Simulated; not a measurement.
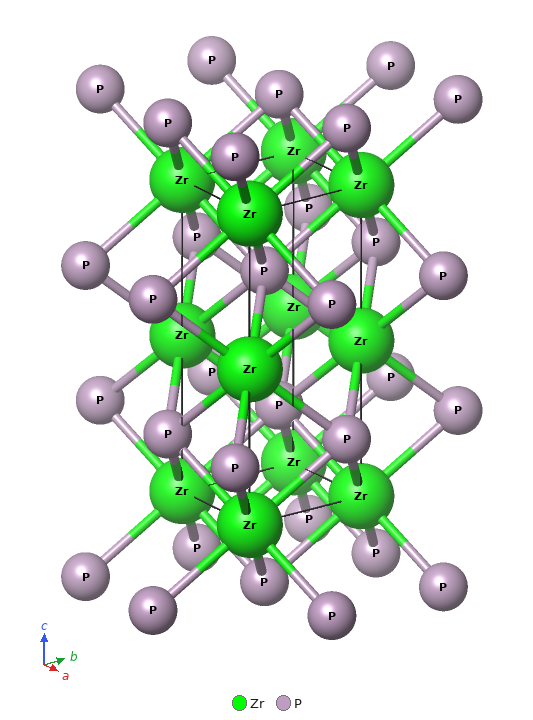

Drawn in the ball-and-stick manner and seen slightly off an axis. The conventional unit cell is outlined; an atom on or near a face, edge or corner is repeated at each equivalent position. The bonded neighbours beyond the faces are included.

ZrP, nickel arsenide (NiAs) type, space group P6_3/mmc (No. 194), a = 3.692 Å, b = 3.692 Å, c = 6.488 Å, α = 90.00°, β = 90.00°, γ = 120.00°. The structure was taken from a structure type filled with these elements by a generator (whether the compound takes this form wasn't checked). Earlier steps of the study, as a rule a relaxation of our own, may have changed the cell and positions, so they can lie some per cent off the listed ones. The program was used for an electronic-structure calculation on it.

This one geometry was computed with an electronic-structure code (DFT, plane waves, PAW) at four levels of theory: LDA, PBE with spin-orbit coupling, r2SCAN and PBEsol.

Q: Which level gives the highest pressure at this volume, and what does that say about its equilibrium volume?

A: Highest: PBE with spin-orbit coupling (0.0 GPa) and r2SCAN (0.2 GPa), which points to the largest equilibrium volume. Lowest, with the smallest volume: LDA (-6.5 GPa). Levels within 0.5 GPa of each other can't be told apart.

Q: How does the band gap change with the level of theory?

A: All levels give a metal.

Q: Collect the results in a table.

A:
| level | cutoff (eV) | k-mesh of the run's cell | gap (eV) | pressure (GPa) |
| --- | --- | --- | --- | --- |
| LDA | 420 | 10×10×6 | metal | -6.5 |
| PBE with spin-orbit coupling | 420 | 10×10×6 | metal | 0.0 |
| r2SCAN | 500 | 10×10×6 | metal | 0.2 |
| PBEsol | 420 | 10×10×6 | metal | -4.0 |

Gaps are taken on the k-mesh, the band path or extra points of each run.

Wall-clock times with 4 atoms in the input: LDA single point, 3.9 s; PBEsol single point, 4 s; r2SCAN single point, 12 s; PBE single point with spin-orbit coupling, 40 s. They ran on 2 threads of Arm Neoverse V1. Launch command: `dft run input.yaml --threads 2 --pin off --max-ram 2662MiB --backend cpu --events-out ev --progress --plain --runs-dir out`. The times give a sense of scale, and aren't a controlled comparison. The hosts were shared, and the program was a development build.
